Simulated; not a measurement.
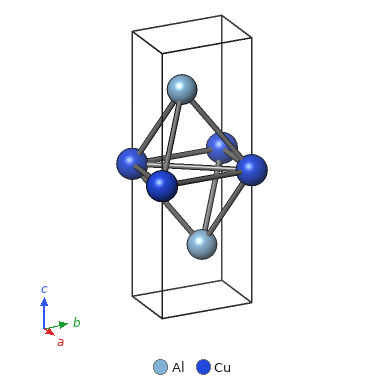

System: Al₂Cu, space group P-3m1 (No. 164) (cell built by us, not taken from a database). The picture shows the cell.

Starting cell:
```xyz
3
Lattice="2.8681 0.0000 0.0000 -1.4340 2.4838 0.0000 0.0000 0.0000 6.2245" Properties=species:S:1:pos:R:3 pbc="T T T"
Al    0.0000    1.6559    1.1422
Al    1.4340    0.8279    5.0822
Cu    0.0000    0.0000    3.1122
```

How it was computed, with an electronic-structure code: harmonic phonon frequencies at the irreducible points of a q mesh with atoms at rest in the given cell, q in fractions of the reciprocal cell vectors, no long-range term at q = 0, imaginary frequencies are negative, the first points where there are many; plane waves with PAW datasets. Level: PBE, no spin polarisation.

```json
{"setting": "wave cutoff", "value": "420 eV"}
{"setting": "k mesh", "value": "18×18×8"}
{"setting": "occupations", "value": "Fermi–Dirac"}
{"setting": "smearing width", "value": "0.15 eV"}
{"setting": "pressure", "value": "0 GPa"}
{"setting": "phonon method", "value": "linear response"}
{"setting": "q mesh", "value": "3×3×1"}
```

Predict the phonon frequencies at several wave vectors (in fractions of the reciprocal vectors of the given cell).

No frequency is imaginary, so the structure is stable to these displacements at the wave vectors computed. The highest mode among the wave vectors computed lies at 337.5 cm⁻¹, at (0 0 0).

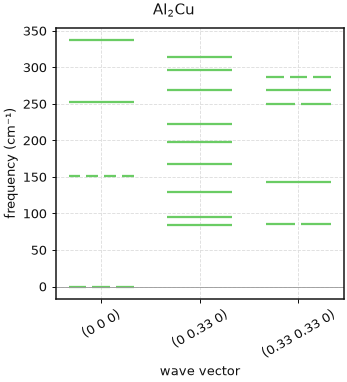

Imaginary frequencies are drawn as negative.

Caveats: levels loosely converged; metal sensitive to the k mesh.

Time and hardware: the PBE phonon run behind this took 31 min of wall time on one thread of Arm Neoverse V1, with a peak memory of 2.1 GiB. Command: `dft run input.yaml --threads 1 --pin off --max-ram 3072MiB --backend cpu --events-out ev --progress --plain --runs-dir out`. The host was shared with other jobs. The program was a development build.
